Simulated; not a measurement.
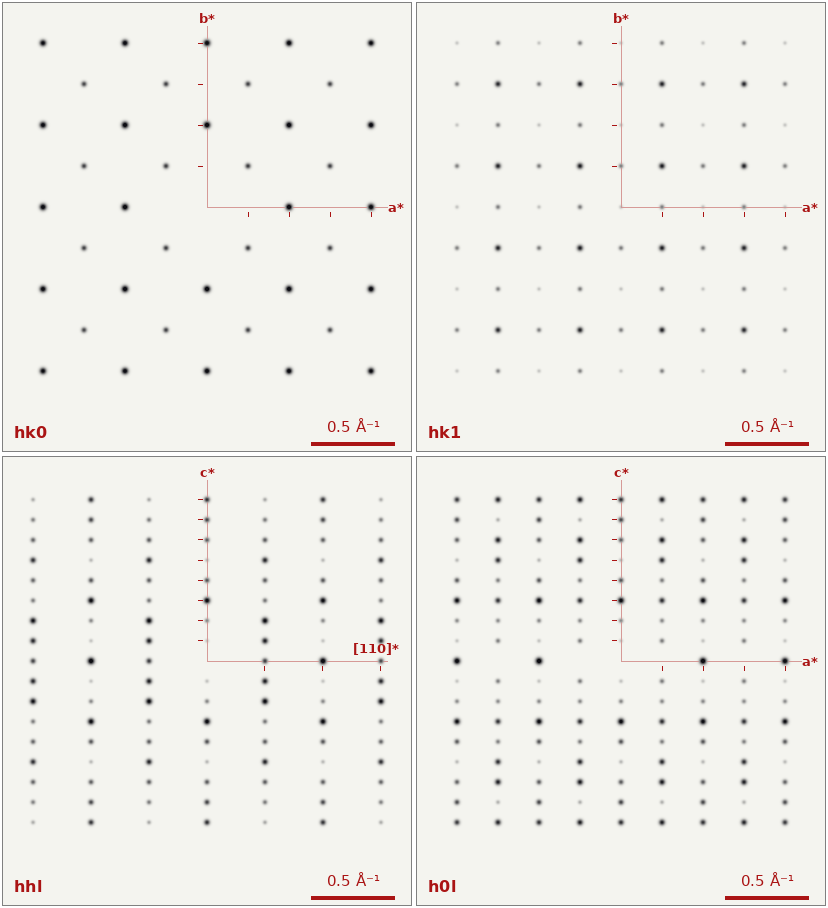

Simulated precession-type sections (neutrons; kinematic intensities, B = 0.5 Å²). The ticks mark integer indices of the conventional cell.

Q: What cell do the layers give?

A: a* = 0.249, b* = 0.249, c* = 0.123 Å⁻¹; the cell is tetragonal with a = 4.01 Å, c = 8.15 Å.

Q: List the systematic absences.

A: Reflections are present only under these conditions. hkl: no condition; hk0: h + k = 2n; h0l: no condition; hhl: no condition; h00: h = 2n; 00l: no condition. The lattice is primitive (P).

Q: Which space groups fit?

A: The intensities have Laue symmetry 4/mmm (the hk0 layer shows 4mm, hk1 shows 4mm). With these conditions only P4/nmm (No. 129) fits. The compound is PaAs2. Structure: the end point of a relaxation at fixed volume with DFT PBE, scalar-relativistic, plane waves, PAW.

Timing: the PBE fixed-volume relaxation behind this (6 atoms in its input) needed 15 s (wall time) on 8 threads of Arm Neoverse V1. The host was shared, so the time is rough. The program was a development build.
